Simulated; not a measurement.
System: wurtzite CdS, space group P6_3mc (No. 186), 4 atoms in the cell, relaxed with r2SCAN; a = 4.165 Å, c = 6.766 Å (hexagonal axes). Starting point: PBE, built-in PAW set, no spin polarisation, no spin-orbit coupling, 6×6×2 k mesh, 420 eV cutoff, fixed occupations. Many-body step: G0W0 with empty bands 165, screening cutoff 80 eV and frequency treatment contour deformation.

In PBE the smallest gap over these k points is 1.17 eV, with direct gaps of 1.17 eV at Γ, 3.19 eV at A and 4.41 eV at M.

Q: What does G0W0 give?

A: Over the k points that were corrected, the smallest gap goes from 1.17 eV in PBE (direct at Γ) to 1.87 eV in G0W0 (direct at Γ), a change of +0.70 eV (+60 %). Counted from the valence top, the lowest empty level moves by +0.70 eV at Γ, +0.83 eV at A and +0.92 eV at M; over the 10 points that were corrected the shifts run from +0.70 to +0.94 eV: a spread of 0.24 eV on a mean of 0.84 eV, so one scissor shift describes this level only roughly. The top filled level also moves against the valence top, by −0.14 eV at L. The quasiparticle weight (renormalisation factor) lies between 0.73 and 0.78 for the top filled and first empty levels.

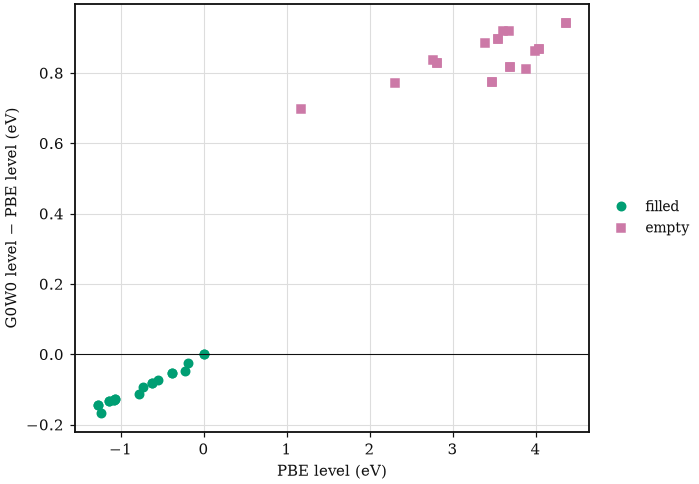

Change of each level from PBE to G0W0 against its PBE energy, both sets counted from their own valence top.

| k point | PBE direct gap (eV) | G0W0 direct gap (eV) |
| --- | --- | --- |
| Γ | 1.17 | 1.87 |
| A | 3.19 | 4.07 |
| M | 4.41 | 5.42 |

The k mesh is coarse (spacing up to 0.46 Å⁻¹), so the values aren't converged. The filled d shell of Cd makes such GW gaps lie low. Bands, cutoffs and mesh are finite, so these values aren't at the basis limit.

Timing: the run behind this (4 atoms in its input) took 1.8 min of wall time on 2 threads of Arm Neoverse V1, with a peak memory of 0.6 GiB. Launch command: `dft run input.yaml --threads 2 --pin off --max-ram 3686MiB --backend cpu --events-out ev --progress --plain --runs-dir out`. The host was shared, so the time is rough. The program was a development build.
